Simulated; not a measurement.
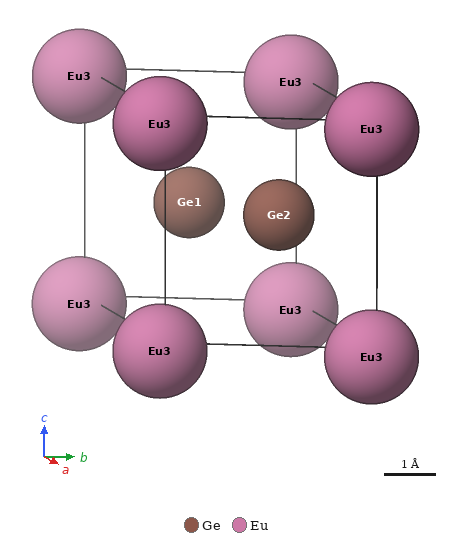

**Figure 1.** The input geometry of run 1 (spheres-only view of the cell of the calculation, set on other vectors, seen slightly off an axis; atoms are numbered from 1 in the order of the input).

# Two runs on EuGe$_{2}$

System: EuGe$_{2}$ (P1, 3 atoms in the cell).
Method of run 1: DFT with r2SCAN, PAW plane waves, spin-polarised.

The structure is a cell in which some sites were substituted by a generator. Text and figures count atoms from 1; the logs count them from 0 in places.

### Input file, run 1
```yaml
crystal:
  lattice:
    - [2.098721, 3.665947, 0.004876]
    - [-2.127089, 3.682326, -0.004323]
    - [0.010175, 0.000353, 4.644596]
  atoms:
    - { symbol: Ge, position: [0.339067, 0.390384, 0.525077] }
    - { symbol: Ge, position: [0.655683, 0.654631, 0.485899] }
    - { symbol: Eu, position: [0.022228, 0.972986, 0.036051] }
kpoints:
  mp_grid: { grid: [5, 5, 4], shift: [0.0, 0.0, 0.5] }
magnetization:
  spin_polarized: true
scf:
  occupations: { method: methfessel_paxton, width: 0.0603 }
  lower_state_search: "off"
  max_iter: 200
hamiltonian:
  pseudopotentials: { kind: paw }
  xc: r2scan
basis:
  ecutwfc: 500
  fft_grid_basis: typed
output:
  forces: true
  stress: true
  eigenvalues: true
  bader: true
  populations: true
  elf: true
  write_potential: true
  volumetric_format: npy
  dos:
    e_range: [-12, 8]
    de: 0.05
    projected: { site_lists: { Eu: [Eu], Ge: [Ge] } }
checkpoint:
  read: saved_state
```

Hardware: 1 thread of an x86-64 CPU, shared host.

### Output, shortened to warnings, some set-up lines, iterations and results (run 1)
```
Basis set: ecut = 500 eV, 1861 PW (Γ), exchange–correlation on 128×128×144 points (64 copies of the dense FFT grid, shifted against one another)
Symmetry: 1 space group operations
k-points: 50 of 100 (time reversal used)
Initial density: read from a saved state, or passed on in memory by an earlier SCF of this step, an earlier step, the calling program or the single point that the run made first
[...]
SCF iter   1: F=—  HF=-17386.599768 eV  |F-HF|=—  |Δ(HF+E_count)|=         —  Δρ=8.99e-3 (↑8.99e-3 ↓7.67e-3)  dr2=2.87e-3  dr2_τ=4.11e-3  dr2_m=4.49e-2  M=6.941 μB ∫|m|=7.070 …
SCF iter   2: F=—  HF=-17386.740135 eV  |F-HF|=—  |Δ(HF+E_count)|=   1.40e-1  S|Δr|=    0.00e0  Δρ=6.29e-3 (↑6.29e-3 ↓5.37e-3)  dr2=2.94e-4  dr2_τ=3.87e-3  dr2_m=2.21e-2  …
SCF iter   3: F=—  HF=-17386.979829 eV  |F-HF|=—  |Δ(HF+E_count)|=   2.40e-1  S|Δr|=    0.00e0  Δρ=1.69e-3 (↑1.69e-3 ↓4.18e-4)  dr2=1.70e-3  dr2_τ=4.78e-5  dr2_m=5.49e-4  …
SCF iter   4: F=—  HF=-17386.982559 eV  |F-HF|=—  |Δ(HF+E_count)|=   2.73e-3  S|Δr|=    0.00e0  Δρ=1.24e-3 (↑1.24e-3 ↓1.83e-4)  dr2=1.09e-3  dr2_τ=8.03e-6  dr2_m=2.69e-4  …
SCF iter   5: F=—  HF=-17386.982976 eV  |F-HF|=—  |Δ(HF+E_count)|=   4.17e-4  S|Δr|=    0.00e0  Δρ=4.83e-4 (↑4.83e-4 ↓1.14e-4)  dr2=1.90e-4  dr2_τ=8.20e-7  dr2_m=4.08e-5  …
SCF iter   6: F=—  HF=-17386.983146 eV  |F-HF|=—  |Δ(HF+E_count)|=   1.70e-4  S|Δr|=    0.00e0  Δρ=6.33e-5 (↑6.33e-5 ↓3.93e-5)  dr2=7.48e-6  dr2_τ=3.28e-8  dr2_m=6.15e-7  …
SCF iter   7: F=—  HF=-17386.983157 eV  |F-HF|=—  |Δ(HF+E_count)|=   1.06e-5  S|Δr|=    0.00e0  Δρ=4.05e-5 (↑4.05e-5 ↓1.88e-5)  dr2=2.89e-6  dr2_τ=5.08e-9  dr2_m=2.45e-7  …
SCF iter   8: F=—  HF=-17386.983157 eV  |F-HF|=—  |Δ(HF+E_count)|=   6.28e-7  S|Δr|=    0.00e0  Δρ=1.17e-5 (↑1.17e-5 ↓8.20e-6)  dr2=4.81e-7  dr2_τ=3.17e-9  dr2_m=1.90e-8  …
SCF iter   9: F=—  HF=-17386.983158 eV  |F-HF|=—  |Δ(HF+E_count)|=   4.55e-7  S|Δr|=    0.00e0  Δρ=1.31e-5 (↑1.31e-5 ↓3.66e-6)  dr2=1.94e-7  dr2_τ=3.34e-10  dr2_m=2.55e-8  …
SCF iter  10: F=-17386.983158 eV  HF=-17386.983158 eV  |F-HF|=2.50e-9  |Δ(HF+E_count)|=   1.23e-8  S|Δr|=    0.00e0  Δρ=4.01e-6 (↑4.01e-6 ↓1.24e-6)  dr2=2.41e-8  …
SCF 1 converged in 10 iterations: F = -17386.983158 eV  dr2 = 2.41e-8
this state was not tested for a lower state beside it, because cold or Methfessel-Paxton smearing, or corrected tetrahedra, fill the levels in a way that the test cannot read (fill_not_monotonic; see scf.lower_state_search)
SCF converged after 10 iterations
Magnetization: 6.9391 μB (25.9696 up, 19.0304 down)
Absolute magnetization: 7.0567 μB (∫|ρ↑−ρ↓|, with the PAW one-centre terms)
Spin contamination: 0.0477 ħ² per cell (⟨S²⟩ above its minimum at these occupations)
Per-site moments (μB) at R_I (Å): [(-0.015214676986271422, 0.8843450013146702), (-0.013324341154553762, 0.8843450013146702), (6.799105892379938, 1.2881430795411235)]
Free energy (F): -17386.983158 eV
Harris-Foulkes:  -17386.983158 eV  (|F-HF|=2.50e-9)
Internal energy: -17386.982994 eV  (E = F + TS)
E sigma→0 (E₀):  -17386.983117 eV
Entropy (-TS):   -0.000164 eV (-0.055 meV/atom)
Fermi energy:    11.193472 eV
Step filling:    the computed levels leave a gap of 0.0116 eV = 0.2 smearing widths at the electron count; against every level under it full and every level over it empty, smearing changes F+E_penalty+E_count by -0.170 meV and its σ→0 estimate by -0.129 meV
--- Per-component energies (eV) ---
  E_band       = -261.349705
  E_kinetic    = 576.679782
  E_local      = -6655.592501  (includes V_loc(G=0)·N_el)
  E_nonlocal   = 1309.830234
  E_hartree    = 2859.104314
  E_xc         = -311.344543
  E_vxc        = -364.447048  (∫ρ·V_xc dr)
  E_paw        = -10472.769943  (= ΣΔE_a)
  E_vpaw       = -867.010857  (= ΣTr[D̂ρ^β])
  E_aug_tail   = 0.000028  (compensation charges beyond the density's cutoff)
  E_vtau       = 20.982791  (kinetic-family band-sum trace: ∫τ·v_τ [+ j·A + Jᵃ·Aᵃ] dr)
  E_ewald      = -4690.999578
  E_core_change = -1.890788  (= ΣΔE_core)
  E_smearing   = -0.000164  (= −TS)
  E_closure    = -0.000000  (closes the sum)
  Σ components = -17386.983158   (vs F -17386.983158, Δ=0.00e0)
--- Forces (eV/Å), atoms counted from 1 ---
  atom   1  Ge     0.70057485    -4.05637163     0.74863589
  atom   2  Ge    -0.16363391     3.89054192    -0.11154258
  atom   3  Eu    -0.53694968     0.16583465    -0.63711662
  max |Σ_I F_I| component: 2.33e-5 eV/Å
--- Stress (GPa, compression-positive) ---
        0.261921       1.063764       0.556522
        1.063764      15.560024      -1.151125
        0.556522      -1.151124      -3.863413
  P = ⅓ Tr σ = 3.9862 GPa (39.862 kbar)
--- Löwdin populations: 3 sites ---
  site symbol       q [e]    m [muB]
     0     Ge     14.0992    -0.0440
     1     Ge     14.0900    -0.0338
     2     Eu     16.7427     7.0114
  spilling = 0.001512 (of n_electrons = 45.000000)
--- Bader charges: 3 sites ---
  site symbol  charge [e]  shift [e]    m [muB]
     0     Ge     -0.6644     0.0000     0.0195
[...]
```

For run 2 the input was changed thus:
```diff
-  spin_polarized: true
+  spin_polarized: false
```

What does this change do to the results?

With the same functional and potentials, run 2 lies 2507.9 meV per atom higher. The pressure goes from 3.99 to 1.12 GPa.

### Output, shortened to warnings, some set-up lines, iterations and results (run 2)
```
Basis set: ecut = 500 eV, 1861 PW (Γ), exchange–correlation on 128×128×144 points (64 copies of the dense FFT grid, shifted against one another)
Symmetry: 1 space group operations
k-points: 50 of 100 (time reversal used)
Initial density: read from a saved state, or passed on in memory by an earlier SCF of this step, an earlier step, the calling program or the single point that the run made first
[...]
SCF iter   1: F=—  HF=-17379.087739 eV  |F-HF|=—  |Δ(HF+E_count)|=         —  Δρ=1.54e-2  dr2=1.51e-2  dr2_τ=2.16e-2  ethr=3.54e-5  ⟨swp⟩=2.0  Hψ=6884  notcnv=0
SCF iter   2: F=—  HF=-17379.390123 eV  |F-HF|=—  |Δ(HF+E_count)|=   3.02e-1  S|Δr|=    0.00e0  Δρ=1.36e-2  dr2=8.38e-2  dr2_τ=7.73e-3  ethr=3.35e-5  ⟨swp⟩=2.6  Hψ=2761  …
SCF iter   3: F=—  HF=-17379.332674 eV  |F-HF|=—  |Δ(HF+E_count)|=   5.74e-2  S|Δr|=    0.00e0  Δρ=1.18e-2  dr2=2.03e-2  dr2_τ=1.39e-2  ethr=3.35e-5  ⟨swp⟩=2.5  Hψ=2204  …
SCF iter   4: F=—  HF=-17379.382402 eV  |F-HF|=—  |Δ(HF+E_count)|=   4.97e-2  S|Δr|=    0.00e0  Δρ=8.50e-3  dr2=3.60e-3  dr2_τ=8.40e-3  ethr=3.35e-5  ⟨swp⟩=2.0  Hψ=1973  …
SCF iter   5: F=—  HF=-17379.455501 eV  |F-HF|=—  |Δ(HF+E_count)|=   7.31e-2  S|Δr|=    0.00e0  Δρ=1.72e-3  dr2=4.95e-4  dr2_τ=2.99e-4  ethr=8.00e-6  ⟨swp⟩=2.0  Hψ=2748  …
[... 98 lines ...]
SCF iter   5: F=—  HF=-17379.459461 eV  |F-HF|=—  |Δ(HF+E_count)|=   1.45e-6  S|Δr|=    0.00e0  Δρ=9.97e-6  dr2=1.58e-8  dr2_τ=8.99e-10  ethr=2.52e-11  ⟨swp⟩=10.5  Hψ=10975  …
SCF iter   6: F=—  HF=-17379.459462 eV  |F-HF|=—  |Δ(HF+E_count)|=   1.09e-6  S|Δr|=    0.00e0  Δρ=1.00e-5  dr2=2.75e-8  dr2_τ=1.04e-9  ethr=2.52e-11  ⟨swp⟩=10.5  Hψ=10756  …
SCF iter   7: F=—  HF=-17379.459463 eV  |F-HF|=—  |Δ(HF+E_count)|=   1.50e-6  S|Δr|=    0.00e0  Δρ=1.03e-5  dr2=3.28e-8  dr2_τ=4.76e-10  ethr=2.52e-11  ⟨swp⟩=10.1  Hψ=10472  …
SCF iter   8: F=-17379.459465 eV  HF=-17379.459465 eV  |F-HF|=1.25e-7  |Δ(HF+E_count)|=   1.47e-6  S|Δr|=    0.00e0  Δρ=8.13e-6  dr2=7.21e-9  dr2_τ=5.08e-10  ethr=2.52e-11  …
SCF 2 converged in 8 iterations: F = -17379.459465 eV  dr2 = 7.21e-9
SCF converged after 107 iterations (99 of them on 27 bands)
Stability not checked: this state was not tested for a lower state beside it, because cold or Methfessel-Paxton smearing, or corrected tetrahedra, fill the levels in a way that the test cannot read (fill_not_monotonic; see scf.lower_state_search)
Free energy (F): -17379.459465 eV
Harris-Foulkes:  -17379.459465 eV  (|F-HF|=1.25e-7)
Internal energy: -17379.456660 eV  (E = F + TS)
E sigma→0 (E₀):  -17379.458764 eV
Entropy (-TS):   -0.002805 eV (-0.935 meV/atom)
Fermi energy:    11.404697 eV
Step filling:    the computed levels leave a gap of 0.0052 eV = 0.1 smearing widths at the electron count; against every level under it full and every level over it empty, smearing changes F+E_penalty+E_count by -1.334 meV and its σ→0 estimate by -0.633 meV
--- Per-component energies (eV) ---
  E_band       = -268.325583
  E_kinetic    = 584.388906
  E_local      = -6628.020650  (includes V_loc(G=0)·N_el)
  E_nonlocal   = 1290.557887
  E_hartree    = 2838.643568
  E_xc         = -314.675556
  E_vxc        = -369.281901  (∫ρ·V_xc dr)
  E_paw        = -10457.460477  (= ΣΔE_a)
  E_vpaw       = -844.590501  (= ΣTr[D̂ρ^β])
  E_aug_tail   = 0.000028  (compensation charges beyond the density's cutoff)
  E_vtau       = 21.332141  (kinetic-family band-sum trace: ∫τ·v_τ [+ j·A + Jᵃ·Aᵃ] dr)
  E_ewald      = -4690.999578
  E_core_change = -1.890788  (= ΣΔE_core)
  E_smearing   = -0.002805  (= −TS)
  E_closure    = 0.000000  (closes the sum)
  Σ components = -17379.459465   (vs F -17379.459465, Δ=0.00e0)
--- Forces (eV/Å), atoms counted from 1 ---
  atom   1  Ge     0.58484788    -4.04177546     0.89940248
  atom   2  Ge    -0.23072847     3.92930201    -0.28896288
  atom   3  Eu    -0.35411035     0.11247241    -0.61042691
  max |Σ_I F_I| component: 1.27e-5 eV/Å
--- Stress (GPa, compression-positive) ---
       -2.338385       1.311522       0.426112
        1.309423      13.305980      -1.050383
        0.435340      -1.048662      -7.598401
  P = ⅓ Tr σ = 1.1231 GPa (11.231 kbar)
--- Löwdin populations: 3 sites ---
  site symbol       q [e]
     0     Ge     14.1025
     1     Ge     14.0893
     2     Eu     16.7383
  spilling = 0.001553 (of n_electrons = 45.000000)
--- Bader charges: 3 sites ---
  site symbol  charge [e]  shift [e]
     0     Ge     -0.7098     0.0000
     1     Ge     -0.6905     0.0000
     2     Eu      1.4003     0.0000
  estimated error of the sums over rays = 7.3e-4 e
```

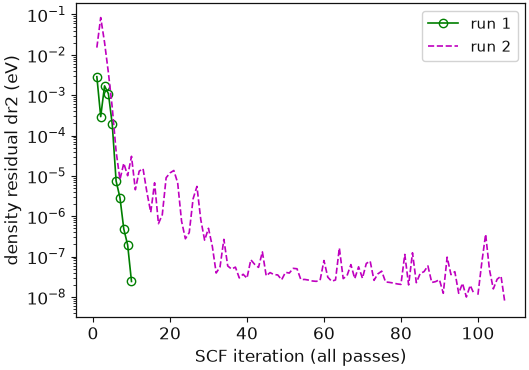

**Figure 2.** Convergence of the two runs: density residual dr2 against the SCF iteration. A break in a curve parts two SCF passes. Run 1 takes 10 iterations in all, and run 2 takes 107.

### The two runs side by side

| quantity | run 1 | run 2 |
| --- | --- | --- |
| outcome | converged | converged |
| free energy per atom (eV) | −5795.6611 | −5793.1532 |
| energy per atom, smearing taken to zero (eV) | −5795.6610 | −5793.1529 |
| net moment of the cell (μB) | 6.94 | – |
| absolute moment of the cell (μB) | 7.06 | – |
| pressure (GPa) | 3.99 | 1.12 |
| largest force (eV/Å) | 4.184 | 4.182 |
| irreducible k-points | 50 | 50 |
| plane waves at Γ | 1861 | 1861 |
| wall time (shared host) | 66 s | 3.9 min |

For run 1: Warnings: no lower state was ruled out. For run 2: The f shell of Eu is treated without spin polarisation, U or localised f states, so volume, moduli and energies can differ much from those of the real material. This electronic state lies 2508 meV per atom above the lowest one found.
